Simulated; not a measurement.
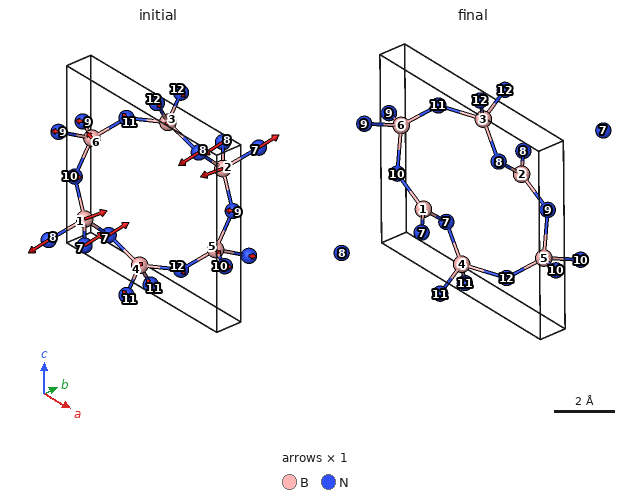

The structure of solid BN (a generated structure, set up in P2_1/m) (coarse preliminary run) before (left) and after (right) a relaxation, at one scale. The red arrows give the displacements (the part carried along by the change of the cell is left out), at their true length.

The picture is a ball-and-stick view of the cell of the calculation, seen slightly off an axis.

Level of theory: DFT PBE, scalar-relativistic, plane waves, PAW. Settings: plane-wave cutoff 420 eV; k-point mesh 4 × 8 × 4; occupations gaussian; smearing width 0.1 eV; no spin polarisation; cell and atoms relaxed; force threshold 0.04 eV/Å; at most 70 steps.

Q: Describe what moved and what it gained.

A: The largest moves relative to the cell, 0.89 Å, are those of B1, B2, N7 and N8. N7 goes along [1 0 1]. By element the largest moves are N 0.89 Å, B 0.88 Å. The drawn cell changes as follows: a 5.999 → 6.375 Å (+6.3 %), b 2.491 → 2.548 Å (+2.3 %), c 5.999 → 6.372 Å (+6.2 %), β 117.6° → 118.7°; the volume changes by +14.3 %. Near-neighbour distances that change, for instance: B1–N8 1.491 → 3.320 Å, B1–B2 2.108 → 3.588 Å, B5–N9 1.467 → 1.646 Å, B3–N11 1.467 → 1.639 Å. Near contacts open: B1–N8 (1.49 → 3.32 Å), B2–N7 (1.49 → 3.32 Å). Among the angles between lasting bonds that change: N9–B5–N12 145.7° → 124.2°, N7–B4–N12 141.5° → 124.7°, B1–N7–B1 113.5° → 122.5°. The space group stays P2_1/m (No. 11). After 11 accepted moves (14 points after the start) the energy has fallen by 6.161 eV per cell of the calculation. Largest force component: 5.2 eV/Å at the start, 0.0076 eV/Å at the end. The pressure goes from 70.03 to 0.01 GPa. The line search rejected the trial step at point 8 of the run, counted from 0. At 2 points the geometry stayed and the basis and grid were re-selected for the new cell (energy shift of 0.101 eV per cell of the calculation at most each time).

Timing: the PBE cell relaxation behind this (12 atoms in its input) took 5.9 min of wall time on one thread of Intel Xeon at 2.5 GHz (Skylake/Cascade Lake), with a peak memory of 0.45 GiB. The command was `dft run input.yaml --threads 1 --pin off --max-ram 2560MiB --backend cpu --events-out ev --progress --plain --runs-dir out`. The host was shared, so the time is rough. The program was a development build.
